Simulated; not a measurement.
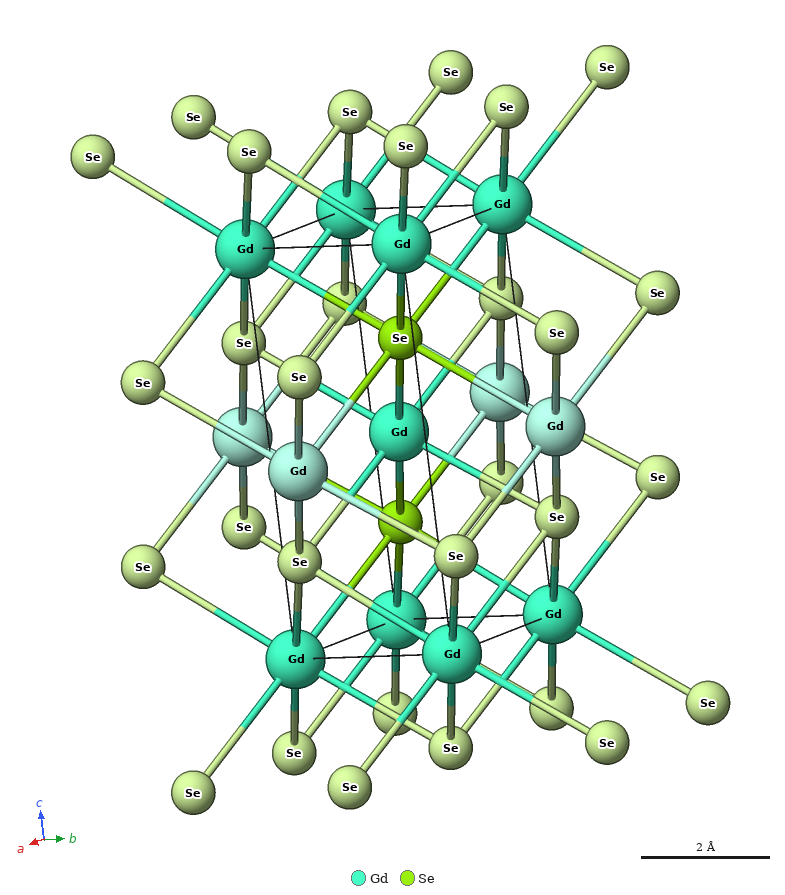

The image is a ball-and-stick drawing of a crystal, viewed slightly off an axis. The lines enclose the unit cell; boundary atoms appear with their images. Periodic images bonded to atoms of the box are shown as well, in fainter colours. Cell: a = 4.13 Å, b = 4.13 Å, c = 7.16 Å, α = 73.22°, β = 73.22°, γ = 60.00°.

Provenance: a structure type known for this compound. The cell was then strained or its atoms displaced on purpose. An electronic-structure calculation with the program was run on it.

### Summary of the structure:

Formula: GdSe. Strictly the space group is Cm (No. 8, within 0.01 Å). It is a distorted form of a face-centred cubic structure, space group Fm-3m (No. 225) within 0.25 Å: rock salt (NaCl type). There are 4 atoms in the cell: 2 Gd, 2 Se. Each Gd atom is coordinated by six Se in an octahedral arrangement at about 2.8 to 3.0 Å. The coordination shell of Se holds six Gd in an octahedral arrangement at about 2.8 to 3.0 Å. The bonds build a three-dimensional framework.

Electronic-structure method: DFT PBE+U, scalar-relativistic, plane waves, PAW. Parameters: a basis cut at 420 eV, k-points about 0.23 Å⁻¹ apart, Gaussian smearing of 0.05 eV, U_eff = 6.00 eV on Gd f, collinear spins.

### Which atoms carry magnetic moments in this run, and how do they order?

The state reached is antiferromagnetic. Sizes: Gd 7.1 μB; net moment 0.0 μB in the run's cell of 4 atoms.

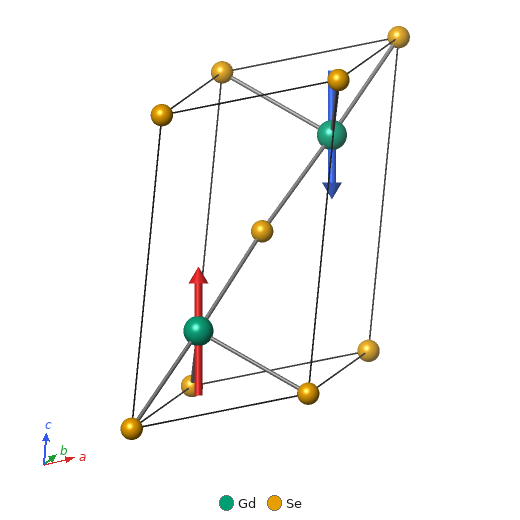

Site moments above 0.25 μB as arrows, small induced ones on non-metal atoms left out (red along the largest or up, blue against, purple across). The run's cell of 4 atoms is drawn in a reduced setting, so axes and origin can differ from the first picture.

### Does it come out as a metal, or with a gap?

A metal: bands cross the Fermi level.

### Are forces and stress small enough to call this relaxed?

No. The largest force is 0.55 eV/Å, on Se. The pressure is 0.1 GPa, close to zero.

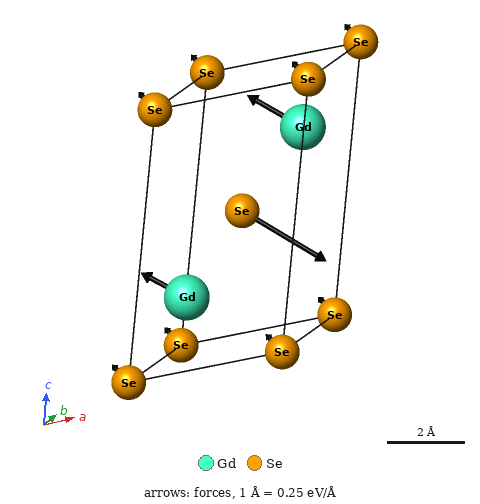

The forces as arrows. The run's cell of 4 atoms is drawn in a reduced setting, so axes and origin can differ from the first picture.

Timing: a run of the PBE+U single point behind this (4 atoms in its input) took 1.7 min of wall time on 2 threads of Arm Neoverse N1, with a peak memory of 0.93 GiB. Launch command: `dft run input.yaml --threads 2 --pin off --max-ram 3072MiB --backend cpu --events-out ev --progress --plain --runs-dir out`. The host was shared with other jobs. The program was a development build.
